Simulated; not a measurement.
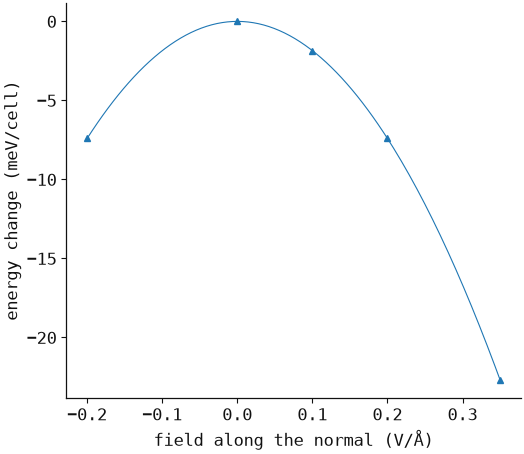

Energy change against field along the normal for Te₂Mo (a slab or sheet, periodic in two directions).

A parabola through the points at small field, E = −pF − αF²/2, gives a polarisability α of 0.37 e·Å²/V per cell and a dipole p of 0.000 e·Å, zero within the fit. Among the computed points the energy change is highest at 0.00 V/Å and falls on both sides, to −7.41 meV/cell at −0.20 V/Å and −22.69 meV/cell at 0.35 V/Å, as the field polarises the system.

Calculation: a free-standing sheet in an external electric field along +c, atoms held, the sheet is isolated along c, plane waves with PAW datasets, Γ-centred k mesh. Level: PBE with D3(BJ), no spin polarisation.

| setting | value |
| --- | --- |
| wave cutoff | 420 eV |
| k mesh | 12×12×1 |
| occupations | Gaussian |
| smearing width | 0.1 eV |
| cell kind | slab |
| boundary | isolated |

Starting cell:
```yaml
crystal:
  lattice:
    - [3.44488, 0.00000, 0.00000]
    - [-1.72244, 2.98335, 0.00000]
    - [0.00000, 0.00000, 32.00000]
  atoms:
    - { symbol: Mo, position: [0.00000, 0.00000, 0.50000] }
    - { symbol: Te, position: [0.33333, 0.66667, 0.55867] }
    - { symbol: Te, position: [0.66667, 0.33333, 0.44133] }
```

Note: xc potential rough in thin density.

Cost: 4 timed runs behind this (PBE+D3(BJ) single point; inputs of 3 atoms) needed 28 to 33 s of wall time each, on one thread of Intel Xeon at 2.7 GHz. Launch command: `dft run input.yaml --threads 1 --pin off --max-ram 2560MiB --backend cpu --events-out ev --progress --plain --runs-dir out`. The hosts were shared, so the times are rough. The program was a development build.
